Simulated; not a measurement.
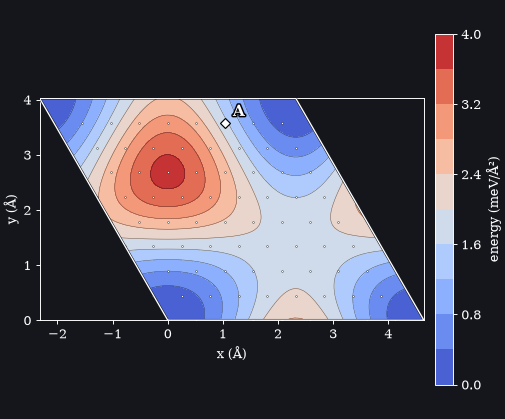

A bilayer of two InSb sheets of the honeycomb type, the upper one turned by 180 degrees about the normal (4 atoms in the cell). 
- The upper layer of a bilayer is slid over the lower one; relaxed at each slide: nothing; the origin of the map has Sb4 above In1; the distance between the facing planes is held at 4.00 Å.
- Places are given modulo a cell vector. The map is drawn in real space over the plane of the slide.
- Grid: 9 × 9 points; 19 points were computed and 62 follow by symmetry.
- Energies: meV/Å², counted from the lowest grid point.
- At a held distance the lowest stacking need not be the one that binds best once the distance relaxes.
- Theory: DFT PBE+D3(BJ), scalar-relativistic, plane waves, PAW. Settings: cutoff 420 eV, k-mesh 6×6×1, gaussian smearing 0.05 eV, no spin polarisation.

In the figure: filled contours, dots at the grid points, the outline of one cell of the plane, the point A. Between grid points the surface is interpolated.

Question: Which way does the force act at A, and how strong is it?

Answer: A, at (6/9, 8/9) of the cell vectors, is not a stationary point. The computed force is 0.04 eV/Å in the plane, pointing up and right in the picture (components 0.035 and 0.020 eV/Å, for the cell of 18.69 Å², or 2.2 meV/Å² for each Å).

PAW datasets: the set soft_1.

Timing: the run behind this (4 atoms in its input) took 3.8 min on one thread of Intel Xeon Platinum 8488C (Sapphire Rapids). Launch command: `dft run input.yaml --threads 1 --pin off --max-ram 3072MiB --backend cpu --events-out ev --progress --plain --runs-dir out`. The host was shared, and the program was a development build.
